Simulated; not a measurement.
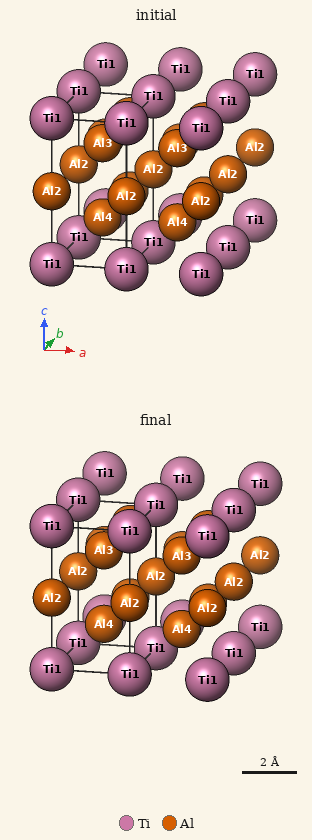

The structure of solid TiAl$_{3}$ (a generated structure, set up in Pmmm) before (top) and after (bottom) a relaxation, at one scale.

The picture is a spheres-only view of the cell of the calculation, repeated 2 × 2 × 1 with one cell outlined, seen slightly off an axis.

The calculation used DFT PBE, scalar-relativistic, plane waves, PAW. (plane-wave cutoff 420 eV; k-point mesh 16 × 12 × 8; occupations gaussian; smearing width 0.1 eV; no spin polarisation; cell and atoms relaxed; force threshold 0.01 eV/Å; at most 80 steps)

What changed between the two?

Answer. Over 3 accepted moves (4 points after the start) the energy falls by 15.2 meV per atom. The largest force component goes from 0.14 to 0.0056 eV/Å. Pressure: −0.31 GPa at the start and −0.01 GPa at the end. The SCF was repeated once at an unchanged geometry on a basis and grid sized afresh for the cell, which shifted the energy by 0.1 meV per atom at most. The largest moves relative to the cell, 0.015 Å, are those of Al3 and Al4. Al4 goes along −c. Ti stays in place. The drawn cell changes as follows: a 2.878 → 2.999 Å (+4.2 %), b 4.024 → 3.941 Å (−2.0 %), c 5.640 → 5.531 Å (−1.9 %); the volume changes by +0.1 %. Near-neighbour distances that change, for instance: Al2–Al2 2.878 → 2.999 Å, Ti1–Ti1 2.878 → 2.999 Å, Al3–Al4 2.776 → 2.692 Å, Ti1–Al2 2.820 → 2.765 Å. The space group stays Pmmm (No. 47).

Cost: the PBE cell relaxation behind this (4 atoms in its input) took 34 s on one thread of AMD EPYC 9R45 (Zen 5), with a peak memory of 0.6 GiB. The command was `dft run input.yaml --threads 1 --pin off --max-ram 2560MiB --backend cpu --events-out ev --progress --plain --runs-dir out`. The host was shared, so the time is rough. The program was a development build.
